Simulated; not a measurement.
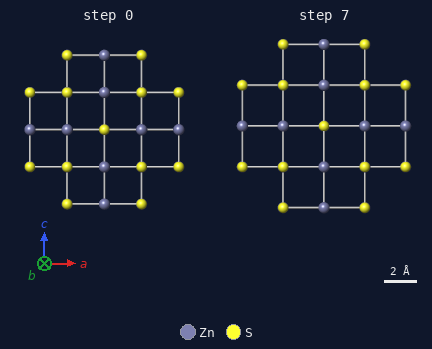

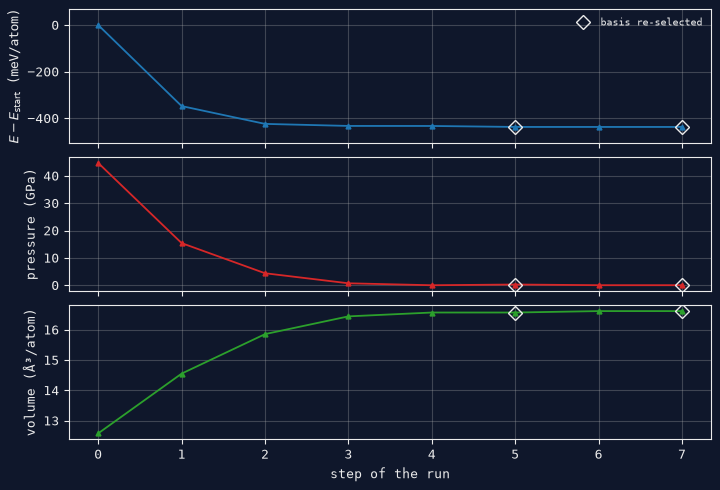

First and last geometry of a relaxation of solid ZnS (a generated structure, set up in Fm-3m), with the history of the run. The picture is a ball-and-stick view of the conventional cell (4 times the calculation's cell), seen along the b axis. Lengths and directions refer to the drawn axes.

Case: cell and atoms relaxed from a first guess.

Computed with an electronic-structure code, DFT, PBE, PAW with the program's default frozen-core files, scalar-relativistic. (plane-wave cutoff 420 eV; k-point mesh 15 × 15 × 15; occupations fermi dirac; smearing width 0.05 eV; no spin polarisation; cell and atoms relaxed; force threshold 0.005 eV/Å; at most 80 steps)

What do the curves and the structures tell?

Answer. It converged. No atom moves by more than 0.005 Å relative to the cell. The drawn cell changes as follows: a = b = c 4.652 → 5.103 Å (+9.7 %); the volume changes by +32.1 %. Among the contacts that change: S–Zn 2.326 → 2.552 Å. The space group stays Fm-3m (No. 225). After 5 accepted moves (7 points after the start) the energy has fallen by 437 meV per atom. All forces vanish by symmetry, so only the cell relaxes. Pressure: 44.71 GPa at the start and 0.02 GPa at the end. The SCF was repeated twice at an unchanged geometry on a basis and grid sized afresh for the cell, which shifted the energy by 4.1 meV per atom at most.

```json
{"step": "0", "E − E(0), meV/atom": "0.00", "pressure, GPa": "44.71", "volume, Å³/atom": "12.580", "note": ""}
{"step": "1", "E − E(0), meV/atom": "-347.68", "pressure, GPa": "15.41", "volume, Å³/atom": "14.552", "note": ""}
{"step": "2", "E − E(0), meV/atom": "-424.10", "pressure, GPa": "4.39", "volume, Å³/atom": "15.855", "note": ""}
{"step": "3", "E − E(0), meV/atom": "-432.84", "pressure, GPa": "0.72", "volume, Å³/atom": "16.441", "note": ""}
{"step": "4", "E − E(0), meV/atom": "-433.03", "pressure, GPa": "0.00", "volume, Å³/atom": "16.568", "note": ""}
{"step": "5", "E − E(0), meV/atom": "-437.16", "pressure, GPa": "0.27", "volume, Å³/atom": "16.568", "note": "same geometry, new basis"}
{"step": "6", "E − E(0), meV/atom": "-437.18", "pressure, GPa": "0.02", "volume, Å³/atom": "16.615", "note": ""}
{"step": "7", "E − E(0), meV/atom": "-437.20", "pressure, GPa": "0.02", "volume, Å³/atom": "16.615", "note": "same geometry, new basis"}
```

Run time: the run behind this (2 atoms in its input) needed 22 s of wall time on one thread (processor not recorded). The program was a development build.
